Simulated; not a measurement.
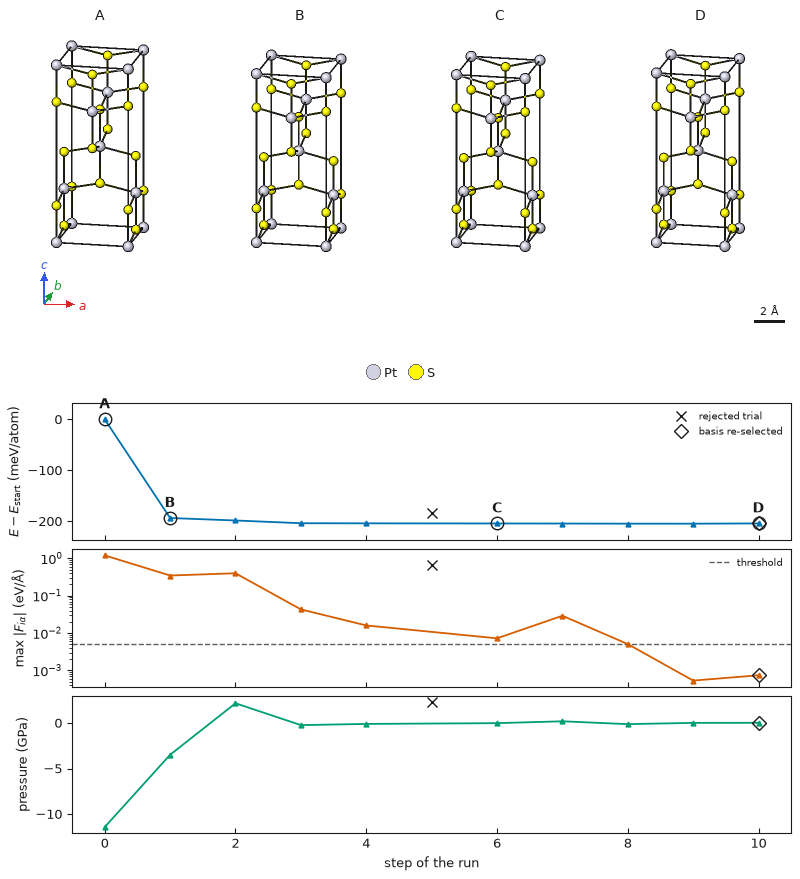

Frames of a relaxation of a crystal of PtS$_{2}$ (built on the anatase type), marked on the history of the run. A ball-and-stick model of the conventional cell (2 times the calculation's cell), seen slightly off an axis. Lengths and directions refer to the drawn axes.

All numbers below come from an electronic-structure code, DFT, PBE, plane waves, PAW.

Input file:
```yaml
crystal:
  lattice:
    - [-2.4733157, 2.4733157, 6.208022407]
    - [2.4733157, -2.4733157, 6.208022407]
    - [2.4733157, 2.4733157, -6.208022407]
  atoms:
    - { symbol: Pt, position: [0.75, 0.25, 0.5] }
    - { symbol: Pt, position: [0.0, 0.0, 0.0] }
    - { symbol: S, position: [0.542, 0.042, 0.5] }
    - { symbol: S, position: [0.792, 0.792, 0.0] }
    - { symbol: S, position: [0.208, 0.208, 0.0] }
    - { symbol: S, position: [0.958, 0.458, 0.5] }
kpoints:
  mp_grid: { grid: [6, 6, 6] }
hamiltonian:
  xc: pbe
scf:
  occupations: { method: fermi_dirac, width: 0.02 }
relax:
  f_tol: 0.005
  cell: {}
```

Command:
```bash
dft run input.yaml --threads 2 --pin off --max-ram 20275MiB --backend cpu --events-out ev --progress --plain --runs-dir out
```

Q: What happens along the run?

A: The largest moves relative to the cell, 0.12 Å, are those of S3, S4, S5 and S6. S6 goes along −c. Pt stays in place. The drawn cell changes as follows: a = b 4.947 → 4.716 Å (−4.7 %), c 12.416 → 11.863 Å (−4.5 %); the volume changes by −13.2 %. Some distances before and after: S3–S5 3.220 → 2.919 Å, Pt1–S3 2.583 → 2.343 Å, Pt1–S4 2.528 → 2.439 Å. Among the angles between lasting bonds that change: Pt2–S6–Pt2 156.2° → 150.4°, S3–Pt2–S3 156.2° → 150.4°, Pt1–S6–Pt2 101.9° → 104.8°. The space group stays I4_1/amd (No. 141). After 8 accepted moves (10 points after the start) the energy has fallen by 204 meV per atom. The largest force component goes from 1.2 to 0.00074 eV/Å. The pressure goes from −11.43 to 0.02 GPa. The line search rejected the trial step at point 5 of the run, counted from 0. At 1 point the geometry stayed and the basis and grid were re-selected for the new cell (energy shift of 0.5 meV per atom at most each time). Energy changes below include the shifts from bases selected anew. From step 0 to 1: S atoms move most (0.08 Å), volume −10.3 %, energy −194 meV per atom. From step 1 to 6: S atoms move most (0.03 Å), volume −3.3 %, energy −10.7 meV per atom. From step 6 to 10: S atoms move most (0.02 Å), energy +0.1 meV per atom.

The PBE relaxation behind this (6 atoms in its input) took 28 s (wall time) on 2 threads of AMD EPYC 7R13 (Zen 3), with a peak memory of 0.71 GiB. The host was shared, and the program was a development build.
